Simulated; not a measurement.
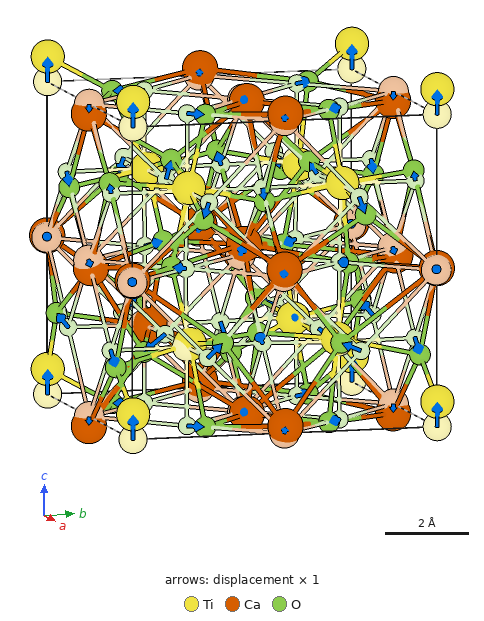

This is a relaxation of a defect cell of composition Ti8Ca8O24. The starting structure is drawn faded, the final one solid; blue arrows show the displacements, at their true length.

A ball-and-stick model of the cell of the calculation, seen slightly off an axis.

Level of theory: DFT, PBEsol, PAW, plane waves.

Input file:
```yaml
crystal:
  lattice:
    - [7.682614, 0.000000, 0.000000]
    - [0.000000, 7.682614, 0.000000]
    - [0.000000, 0.000000, 7.682614]
  atoms:
    - { symbol: Ti, position: [0.001331, 0.001772, 0.000158] }
    - { symbol: Ti, position: [0.249439, 0.248944, 0.748896] }
    - { symbol: Ti, position: [0.247832, 0.748585, 0.252064] }
    - { symbol: Ti, position: [0.246665, 0.751264, 0.750184] }
    - { symbol: Ti, position: [0.748366, 0.248199, 0.249390] }
    - { symbol: Ti, position: [0.748375, 0.251278, 0.747791] }
    - { symbol: Ti, position: [0.752680, 0.746771, 0.245543] }
    - { symbol: Ti, position: [0.750563, 0.754384, 0.751547] }
    - { symbol: Ca, position: [0.001161, 0.998960, 0.501708] }
    - { symbol: Ca, position: [0.000333, 0.499982, 0.000123] }
    - { symbol: Ca, position: [0.995819, 0.498186, 0.500770] }
    - { symbol: Ca, position: [0.499410, 0.998814, 0.000532] }
    - { symbol: Ca, position: [0.498632, 0.996859, 0.501455] }
    - { symbol: Ca, position: [0.500913, 0.502581, 0.996292] }
    - { symbol: Ca, position: [0.496733, 0.496853, 0.498449] }
    - { symbol: Ca, position: [0.249229, 0.249447, 0.247438] }
    - { symbol: O, position: [0.247477, 0.249738, 0.997344] }
    - { symbol: O, position: [0.250682, 0.251166, 0.499824] }
    - { symbol: O, position: [0.254910, 0.749971, 0.000510] }
    - { symbol: O, position: [0.247305, 0.746452, 0.501272] }
    - { symbol: O, position: [0.747354, 0.250788, 0.996416] }
    - { symbol: O, position: [0.741928, 0.247802, 0.498990] }
    - { symbol: O, position: [0.751292, 0.750484, 0.997853] }
    - { symbol: O, position: [0.752220, 0.750760, 0.501294] }
    - { symbol: O, position: [0.995746, 0.249066, 0.250177] }
    - { symbol: O, position: [0.000587, 0.251789, 0.748158] }
    - { symbol: O, position: [0.999279, 0.751887, 0.253111] }
    - { symbol: O, position: [0.996545, 0.746537, 0.745411] }
    - { symbol: O, position: [0.501163, 0.247772, 0.254388] }
    - { symbol: O, position: [0.496091, 0.252735, 0.748220] }
    - { symbol: O, position: [0.499706, 0.753329, 0.251860] }
    - { symbol: O, position: [0.500295, 0.747529, 0.746254] }
    - { symbol: O, position: [0.250473, 0.999339, 0.250582] }
    - { symbol: O, position: [0.248665, 0.995843, 0.747570] }
    - { symbol: O, position: [0.251818, 0.498933, 0.248820] }
    - { symbol: O, position: [0.251235, 0.501449, 0.750223] }
    - { symbol: O, position: [0.750882, 0.999441, 0.248211] }
    - { symbol: O, position: [0.748832, 0.000828, 0.750810] }
    - { symbol: O, position: [0.744833, 0.499203, 0.251957] }
    - { symbol: O, position: [0.752262, 0.497486, 0.749234] }
  symmetry: { detect: false }
kpoints:
  mp_grid: { grid: [1, 1, 1], shift: [0.25, 0.25, 0.25] }
hamiltonian:
  xc: pbesol
scf:
  occupations: { method: fermi_dirac, width: 0.01 }
relax:
  f_tol: 0.03
  max_steps: 80
  escape_saddle: false
  adjacent_minimum: "off"
output:
  forces: true
  eigenvalues: true
  populations: true
```

Run as
```bash
dft run in.yaml --threads 8 --pin off --max-ram 13300MiB --runs-dir r --events-out ev --progress --plain
```

What happened in the run?

Answer. The energy falls by 13.137 eV per cell of the calculation in 21 accepted moves (22 points after the start). The largest force component goes from 6.1 to 0.01 eV/Å. The line search rejected the trial step at point 14 of the run, counted from 0. The largest move is that of O17, 0.93 Å roughly along [−1 −1 0]. By element the largest moves are O 0.93 Å, Ti 0.77 Å, Ca 0.35 Å. The cell doesn't change. Some distances before and after: Ca14–O17 2.750 → 3.897 Å, Ca14–O19 2.681 → 3.614 Å, Ca15–O29 2.679 → 3.602 Å, Ti1–O19 2.745 → 1.855 Å. New bonds form: Ti1–O17 (2.68 → 1.80 Å), Ti1–O19 (2.75 → 1.85 Å), Ti1–O33 (2.71 → 1.84 Å), Ti1–O37 (2.71 → 1.90 Å). Bonds break: Ca14–O17 (2.75 → 3.90 Å), Ca14–O19 (2.68 → 3.61 Å), Ca15–O29 (2.68 → 3.60 Å). Among the angles between lasting bonds that change: Ti2–O17–Ca16 179.1° → 123.1°, Ti5–O29–Ca16 177.2° → 133.0°, Ti3–O35–Ca16 178.4° → 134.5°. Cost: 43 s on 8 threads of Intel(R) Xeon(R) Platinum 8488C, peak memory 0.98 GiB.

Limits of the set-up: the periodic images lie only 7.7 Å apart, so the values are limited by the cell's size.
